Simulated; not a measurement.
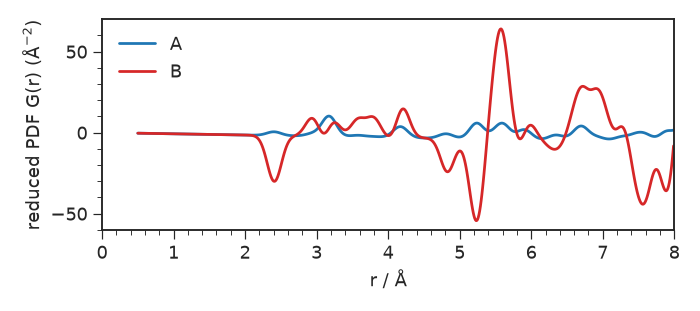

Two calculated pair distribution functions of the same structure of TmMn2Si2, one with X-ray weights (atomic numbers) and one with neutron weights (tabulated coherent scattering lengths, natural isotope mix where the element has one), both with peak width σ = 0.10 Å. Basis of the simulation: a model structure set up as the input of an electronic-structure calculation (not necessarily at equilibrium). The cell comes from a structure generator, not from experiment.

Which curve is the neutron PDF?

Curve B is the neutron PDF and A the X-ray PDF. The weight that changes most is that of Si–Mn (first at 2.41 Å): 0.13 for X-rays, -1.98 for neutrons. The scattering length of Mn is negative, so pairs with the other elements point downwards in the neutron curve.

Give the weight with which each partial g(r) enters the total (Faber–Ziman weights, summing to 1).

```tsv
pair	X-ray	neutron
Tm–Tm	0.22	0.80
Tm–Si	0.18	1.88
Tm–Mn	0.32	-1.69
Si–Si	0.04	1.10
Si–Mn	0.13	-1.98
Mn–Mn	0.12	0.89
```

Scattering lengths used: Tm 7.07 fm, Si 4.15 fm, Mn -3.73 fm.

Timing: the run behind this (5 atoms in its input) was stopped at its time limit after 82 min of wall time on 2 threads of Arm Neoverse N1. The command was `dft run input.yaml --threads 2 --pin off --max-ram 4096MiB --backend cpu --events-out ev --progress --plain --runs-dir out`. The host was shared, and the program was a development build.
